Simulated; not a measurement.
# CCl2F2: geometry relaxation (part 1 of 2)

System: CCl2F2 (I4/mmm, 5 atoms in the cell).
Method: DFT, r2SCAN+rVV10, plane waves, PAW, no spin polarisation.

The structure was built on a prototype by a generator; it need not be a known phase. The geometry comes from this level: PBEsol. Figures and captions count atoms from 1; the log counts them from 0 in places.

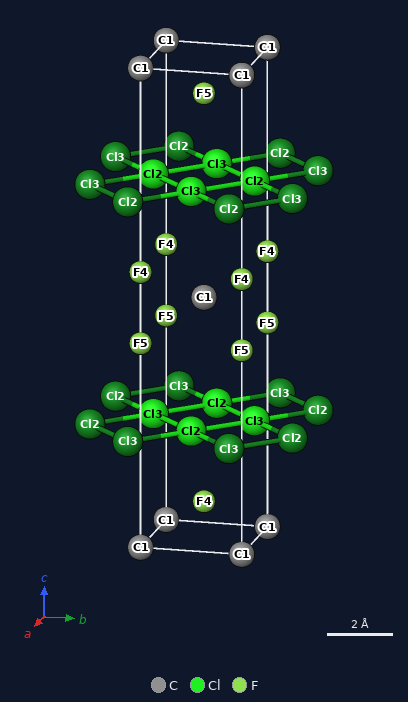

**Figure 1.** The starting structure (ball-and-stick view of the cell 2 times as large as that of the calculation, set on its symmetry axes, seen slightly off an axis; neighbours outside the cell are drawn fainter; atoms are numbered from 1 in the order of the input).

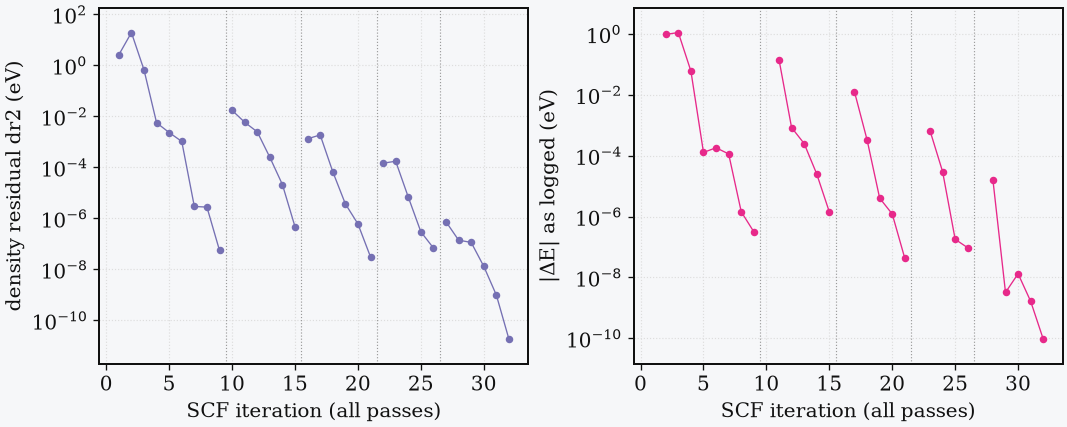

**Figure 2.** Convergence of the self-consistent field: density residual dr2 and size of the energy change against the SCF iteration. The dotted lines part the SCF passes of the relaxation: geometry steps, rejected trials and re-solves on a re-selected basis. The 5 passes take 5 to 9 iterations each, 32 in all.

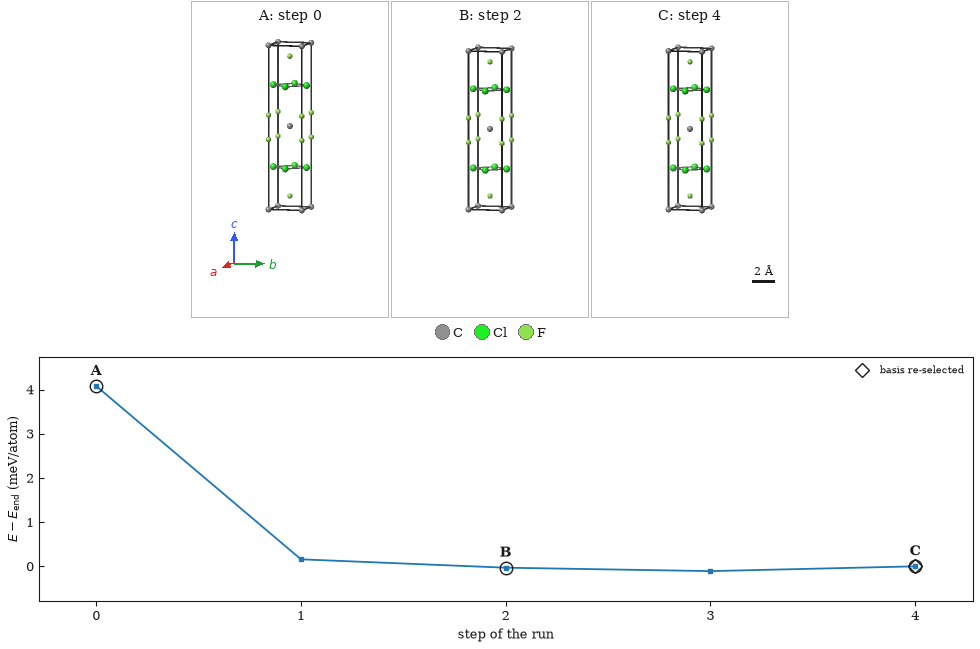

**Figure 3.** Frames of the relaxation (ball-and-stick view of the cell 2 times as large as that of the calculation, set on its symmetry axes, seen slightly off an axis) above the curves, on which the letters mark them (the first geometry is step 0 here and step 1 in the log).

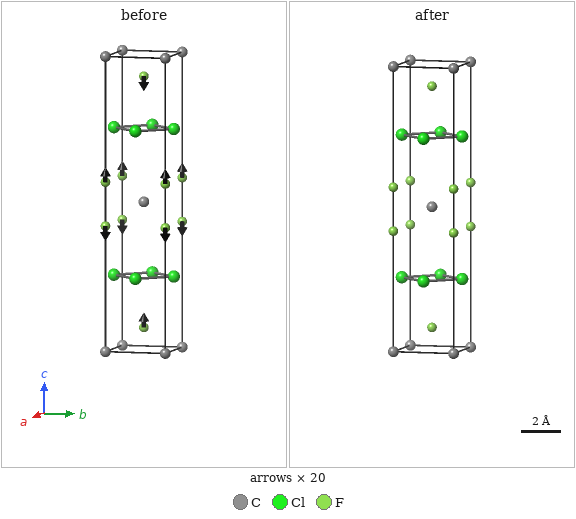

**Figure 4.** Before (left) and after (right) the relaxation, at one scale (ball-and-stick view of the cell 2 times as large as that of the calculation, set on its symmetry axes, seen slightly off an axis). The black arrows give the displacements (without the part carried along by the change of the cell), magnified 20 times. The energy falls by 4.2 meV per atom in 3 geometry steps. Largest force component: 0.083 eV/Å at the start, 0.0033 eV/Å at the end. The pressure goes from 0.60 to 0.04 GPa. The largest moves relative to the cell, 0.040 Å, are those of F4 and F5. C and Cl stay in place. The volume changes by −2.1 %, with a = b 3.252 → 3.273 Å (+0.6 %), c 15.518 → 14.995 Å (−3.4 %). Among the contacts that change: Cl2–Cl3 2.300 → 2.314 Å. The space group stays I4/mmm (No. 139). A last SCF at the same geometry on a re-selected plane-wave basis shifts the energy by +0.1 meV per atom. (Atoms are counted from 1 in the order of the input.)

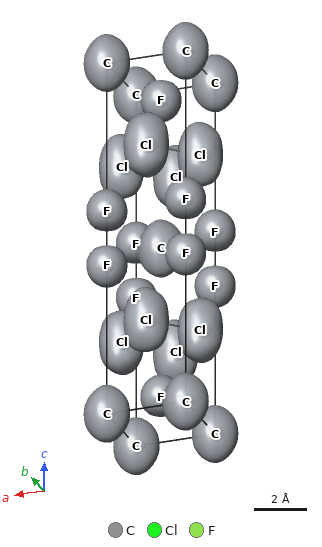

**Figure 5.** Isosurface of the ELF at 0.7 (grey), seen at an oblique angle. Core shells and regions of very low density are left out. Sticks mark near contacts. The outline is the cell set on symmetry axes. Values along some short contacts: Cl–Cl (2.31 Å): the ELF peaks at about 0.80 between the atoms. The fields are those of the smooth PAW valence density.

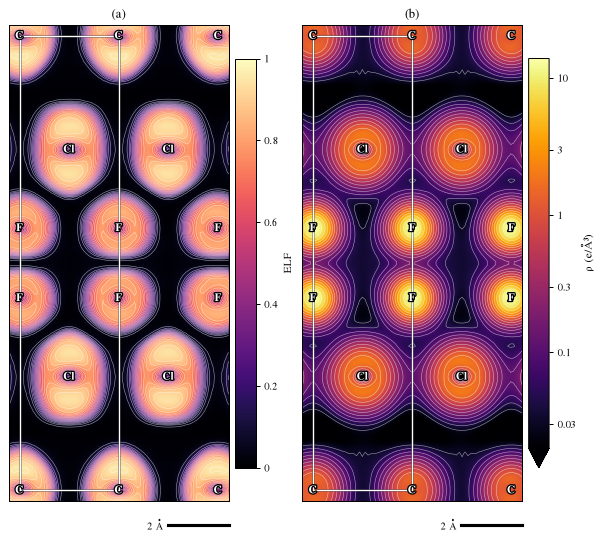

**Figure 6.** (a) ELF; (b) valence electron density on the (010) plane of the conventional cell. The section cuts through C, Cl and F sites. Away from the nuclei the density in this plane falls to 0.01 e/Å³ at its lowest.

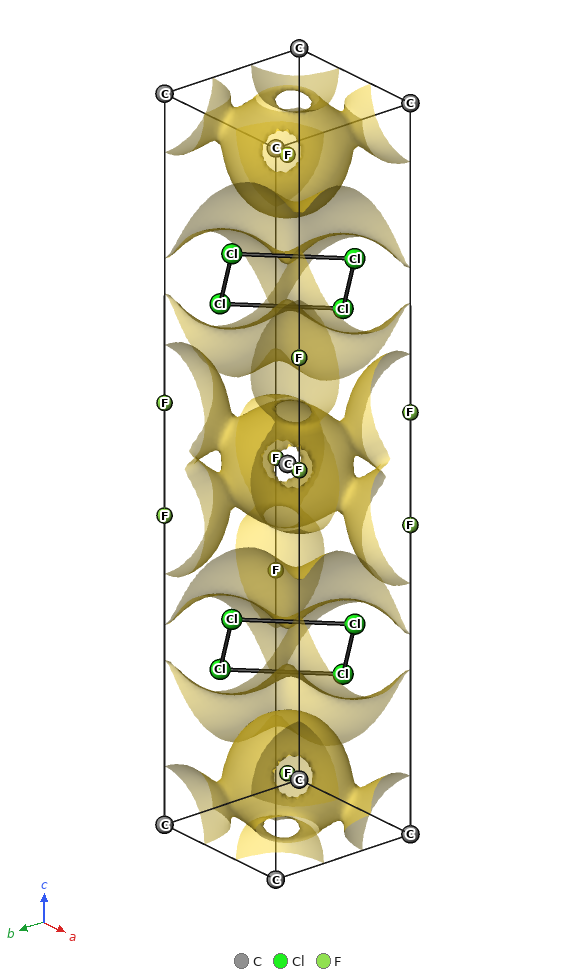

**Figure 7.** Isosurface of the valence charge density (pseudo) at 0.1 e/Å³ (yellow), seen at an oblique angle. Sticks mark near contacts. The outline is the cell set on symmetry axes. At this value the density is joined into sheets; it holds about 95 % of the electrons treated as valence. On the grid the lowest density along these lines, outside the cores, is 0.18 e/Å³ (F–F, 2.31 Å), 0.58 e/Å³ (Cl–Cl, 2.31 Å) and 0.12 e/Å³ (C–F, 2.59 Å).

These pictures come from the run below.

**Input**
```yaml
crystal:
  lattice:
    - [-1.626104114, 1.626104114, 7.7589931474]
    - [1.626104114, -1.626104114, 7.7589931474]
    - [1.626104114, 1.626104114, -7.7589931474]
  atoms:
    - { symbol: C, position: [0.0, 0.0, 0.0] }
    - { symbol: Cl, position: [0.75, 0.25, 0.5] }
    - { symbol: Cl, position: [0.25, 0.75, 0.5] }
    - { symbol: F, position: [0.5743354804, 0.5743354804, 0.0] }
    - { symbol: F, position: [0.4256645196, 0.4256645196, 0.0] }
kpoints:
  mp_grid: { grid: [10, 10, 10] }
hamiltonian:
  xc: r2scan
  dispersion: rvv10
scf:
  occupations: { method: fermi_dirac, width: 0.03 }
relax:
  f_tol: 0.01
  cell: {}
  max_steps: 120
output:
  write_density: true
  write_potential: true
  elf: true
  volumetric_format: npy
```

Launch command:
```bash
dft run input.yaml --threads 2 --pin off --max-ram 2211MiB --backend cpu --events-out ev --progress --plain --runs-dir out
```

**Output**
```
basis.fft_grid_basis auto: the FFT boxes are laid along the combinations [[1, -1, 0], [0, 1, 0], [1, 0, 1]] of the cell's own vectors, 4.599, 8.093 and 3.252 Å long. The dense box has 40×72×27 points. Along the cell's own vectors, as sized, it would have 72×72×72, 4.80 times as many. Of the 16 symmetry operations that the crystal satisfies within crystal.symmetry.tolerance (time reversal apart; of a slab, those that keep its plane) the dense box along the cell's own vectors carries 16, and the one as laid loses 14 of those. basis.fft_grid_basis: typed keeps the cell's own vectors: state it where this run's energies or levels are differenced outside the engine with another run's, or held beside a run that keeps those vectors. Those combinations have planes normal to reciprocal vector 3, as the cell's own vectors have. Each planar average written beside output.write_density, output.write_potential has a row for each plane of the box: 27. The volumetric files lie along those combinations, not along the cell's own vectors: a cube or XSF file states them, and fields.json those of NumPy files.
Engine: dft, aarch64-unknown-linux-gnu
Pseudopotentials: kind: paw
Pseudopotential: C, paw, valence charge 4, recommended cutoff 500 eV (meta_gga), C.paw
Pseudopotential: Cl, paw, valence charge 7, recommended cutoff 500 eV (meta_gga), Cl.paw
Pseudopotential: F, paw, valence charge 7, recommended cutoff 500 eV (meta_gga), F.paw
Functional definition: r2SCAN+rVV10
  parameter k0 = 0.174
  parameter k1 = 0.065
  parameter a1 = 4.9479
  exchange = r2scan_x(k0 = k0, k1 = k1, a1 = a1)
  correlation = r2scan_c + rvv10(11.95, 0.0093)
Crystal: 5 atoms, lattice volume = 82.066 Å³
Basis set: ecut = 500 eV, 2077 PW (Γ), FFT grids on a1−a2, a2, a1+a3, exchange–correlation on 160×288×108 points (64 copies of the dense FFT grid, shifted against one another)
Bands: 21, of which v1, the nominal top of the filled ones, is band 16 counted from 1 (15 counted from 0)
Symmetry: 16 space group operations
Space group: I4/mmm (ITA 139), of the structure as read, at distance tolerance 4.3e-5 Å
k-points: 102 of 1000
Non-local potential: C, projectors of the file, l = 0: 2, l = 1: 2, l = 2: 1
Non-local potential: Cl, projectors of the file, l = 0: 2, l = 1: 2, l = 2: 2
Non-local potential: F, projectors of the file, l = 0: 2, l = 1: 2, l = 2: 1
PAW form: soft (Blöchl's): semilocal exchange-correlation on the pseudo side does not see the compensation charge
rVV10 density: all electrons in the spheres
PAW frozen core: C, regenerated for the run's functional (the file was generated under x = pbe(κ = 0.804, μ = 0.2195149727645171), c = pbe(β = 0.06672455060314922))
PAW frozen core: Cl, regenerated for the run's functional (the file was generated under x = pbe(κ = 0.804, μ = 0.2195149727645171), c = pbe(β = 0.06672455060314922))
PAW frozen core: F, regenerated for the run's functional (the file was generated under x = pbe(κ = 0.804, μ = 0.2195149727645171), c = pbe(β = 0.06672455060314922))
PAW one-centre angular grid: C, 302 points (default); XC on 239 of its mesh's 2573 points in the sphere
PAW one-centre angular grid: Cl, 302 points (default); XC on 160 Gauss nodes
PAW one-centre angular grid: F, 302 points (default); XC on 160 Gauss nodes
Initial density: superposition of atomic densities (neutral atoms: chi_scale 0, normalization atom), corrected by the library's trained network
Initial wavefunctions: pseudopotential atomic-orbital guess
Functional: x = r2scan, c = r2scan + rvv10(b = 11.95, C = 0.0093); τ floored in thin density (d = 2e-4 eV/Å³)
SCF iter   1: F=—  HF=-4023.311977 eV  |F-HF|=—  |Δ(HF+E_count)|=         —  Δρ=3.39e-2  dr2=2.59e0  dr2_τ=3.09e-1  ethr=1.77e-3  ⟨swp⟩=8.0  Hψ=12196  notcnv=0
preconditioner: auto → LDOS  [metal: Δε(μ)=0.043 eV  Ē_g=10.521 eV  σ=0.030 eV  W_gap=0.33  n_scr=20 (ndim 8)  ℏωp=23.2 eV  f_vac=0.064  D(μ)=1.39/eV (n_scr^D=4)  β→1.0]
SCF iter   2: F=—  HF=-4024.280283 eV  |F-HF|=—  |Δ(HF+E_count)|=   9.68e-1  Δρ=1.35e-1  dr2=1.93e1  dr2_τ=1.31e0  ethr=1.77e-3  ⟨swp⟩=3.0  Hψ=5277  notcnv=0  defer=26  recentre
SCF iter   3: F=—  HF=-4023.172970 eV  |F-HF|=—  |Δ(HF+E_count)|=    1.11e0  Δρ=1.67e-2  dr2=6.64e-1  dr2_τ=6.60e-3  ethr=1.77e-3  ⟨swp⟩=2.8  Hψ=5068  notcnv=0  defer=17
SCF iter   4: F=—  HF=-4023.112632 eV  |F-HF|=—  |Δ(HF+E_count)|=   6.03e-2  Δρ=2.20e-3  dr2=5.59e-3  dr2_τ=6.33e-4  ethr=1.77e-3  ⟨swp⟩=2.0  Hψ=3181  notcnv=0  defer=17
SCF iter   5: F=—  HF=-4023.112504 eV  |F-HF|=—  |Δ(HF+E_count)|=   1.28e-4  Δρ=1.45e-3  dr2=2.32e-3  dr2_τ=1.27e-4  ethr=1.75e-5  ⟨swp⟩=1.5  Hψ=2231  notcnv=0  defer=17
SCF iter   6: F=—  HF=-4023.112322 eV  |F-HF|=—  |Δ(HF+E_count)|=   1.82e-4  Δρ=1.00e-3  dr2=1.04e-3  dr2_τ=5.50e-5  ethr=7.24e-6  ⟨swp⟩=1.0  Hψ=2125  notcnv=0  defer=17
SCF iter   7: F=—  HF=-4023.112208 eV  |F-HF|=—  |Δ(HF+E_count)|=   1.14e-4  Δρ=7.19e-5  dr2=2.93e-6  dr2_τ=5.08e-7  ethr=3.26e-6  ⟨swp⟩=1.0  Hψ=2127  notcnv=0  defer=17
SCF iter   8: F=—  HF=-4023.112210 eV  |F-HF|=—  |Δ(HF+E_count)|=   1.44e-6  Δρ=5.40e-5  dr2=2.77e-6  dr2_τ=1.72e-7  ethr=9.15e-9  ⟨swp⟩=2.1  Hψ=3525  notcnv=0  defer=17
SCF iter   9: F=-4023.112209 eV  HF=-4023.112210 eV  |F-HF|=3.79e-8  |Δ(HF+E_count)|=   3.15e-7  Δρ=6.86e-6  dr2=5.56e-8  dr2_τ=2.12e-9  ethr=3.13e-10  ⟨swp⟩=6.9  Hψ=13539  notcnv=0
SCF 1 converged in 9 iterations: F = -4023.112209 eV  dr2 = 5.56e-8
  greatest PAW one-centre occupation: 0.954 electrons in one spin orbital (limit 2), on the Cl atom at site 2 (counted from 0), in its partial waves of l = 0
relax step   1: F+E_penalty+E_count = -4023.11220946 eV  Δ(F+E_penalty+E_count) = +0.000e0 eV  max|allowed force component| = 8.311e-2 eV/Å  Δτ_max = 0.0000 Å  P = +0.599 GPa  Ω = 82.066 Å³  (9 SCF iters, dr2 threshold 1.00e-7 eV, accepted)
Crystal: 5 atoms, lattice volume = 79.785 Å³
Basis set: ecut = 500 eV, 2027 PW (Γ), FFT grids on a1−a2, a2, a1+a3, exchange–correlation on 160×288×108 points (64 copies of the dense FFT grid, shifted against one another)
rVV10 density: all electrons in the spheres
Initial density: handed on by an earlier stage of this run
Initial wavefunctions: those handed on with the density
iter 1 solved again at ethr=5.37e-5 eV; its pass at ethr=3.10e-3 eV (dr2=1.72e-2 eV) is discarded
SCF iter   1: F=—  HF=-4023.277142 eV  |F-HF|=—  |Δ(HF+E_count)|=         —  Δρ=7.40e-3  dr2=1.72e-2  dr2_τ=3.44e-1  ethr=5.37e-5  ⟨swp⟩=1.7  Hψ=13405  notcnv=0
preconditioner: auto → LDOS  [metal: Δε(μ)=0.048 eV  Ē_g=10.179 eV  σ=0.030 eV  W_gap=0.36  n_scr=20 (ndim 8)  ℏωp=23.5 eV  f_vac=0.036  D(μ)=2.25/eV (n_scr^D=12)  β→1.0]
SCF iter   2: F=—  HF=-4023.132920 eV  |F-HF|=—  |Δ(HF+E_count)|=   1.44e-1  Δρ=3.25e-3  dr2=5.88e-3  dr2_τ=6.30e-4  ethr=5.37e-5  ⟨swp⟩=2.5  Hψ=4330  notcnv=0
SCF iter   3: F=—  HF=-4023.132080 eV  |F-HF|=—  |Δ(HF+E_count)|=   8.40e-4  Δρ=1.89e-3  dr2=2.47e-3  dr2_τ=2.67e-4  ethr=1.84e-5  ⟨swp⟩=2.0  Hψ=4190  notcnv=0
SCF iter   4: F=—  HF=-4023.131830 eV  |F-HF|=—  |Δ(HF+E_count)|=   2.50e-4  Δρ=5.86e-4  dr2=2.48e-4  dr2_τ=9.88e-6  ethr=7.72e-6  ⟨swp⟩=1.0  Hψ=2142  notcnv=0
SCF iter   5: F=—  HF=-4023.131805 eV  |F-HF|=—  |Δ(HF+E_count)|=   2.50e-5  Δρ=1.64e-4  dr2=2.11e-5  dr2_τ=5.74e-7  ethr=7.74e-7  ⟨swp⟩=1.0  Hψ=2142  notcnv=0
SCF iter   6: F=-4023.131803 eV  HF=-4023.131803 eV  |F-HF|=3.01e-7  |Δ(HF+E_count)|=   1.42e-6  Δρ=2.22e-5  dr2=4.70e-7  dr2_τ=1.12e-8  ethr=1.56e-9  ⟨swp⟩=8.0  Hψ=14200  notcnv=0
SCF 2 converged in 6 iterations: F = -4023.131803 eV  dr2 = 4.70e-7
  greatest PAW one-centre occupation: 0.953 electrons in one spin orbital (limit 2), on the Cl atom at site 2 (counted from 0), in its partial waves of l = 0
relax step   2: F+E_penalty+E_count = -4023.13180312 eV  Δ(F+E_penalty+E_count) = -1.959e-2 eV  max|allowed force component| = 9.784e-2 eV/Å  Δτ_max = 0.0528 Å  P = +0.317 GPa  Ω = 79.785 Å³  energy of the carried Pulay correction = +6.719e-4 eV  (6 SCF iters, dr2 threshold 5.00e-7 eV, accepted)
Crystal: 5 atoms, lattice volume = 80.368 Å³
Basis set: ecut = 500 eV, 2035 PW (Γ), FFT grids on a1−a2, a2, a1+a3, exchange–correlation on 160×288×108 points (64 copies of the dense FFT grid, shifted against one another)
rVV10 density: all electrons in the spheres
iter 1 solved again at ethr=4.27e-6 eV; its pass at ethr=3.10e-3 eV (dr2=1.37e-3 eV) is discarded
```

The r2SCAN+rVV10 relaxation behind this (5 atoms in its input) took 2.1 min (wall time) on 2 threads of Arm Neoverse V1, with a peak memory of 0.87 GiB. The host was shared, so the time is rough. The program was a development build.
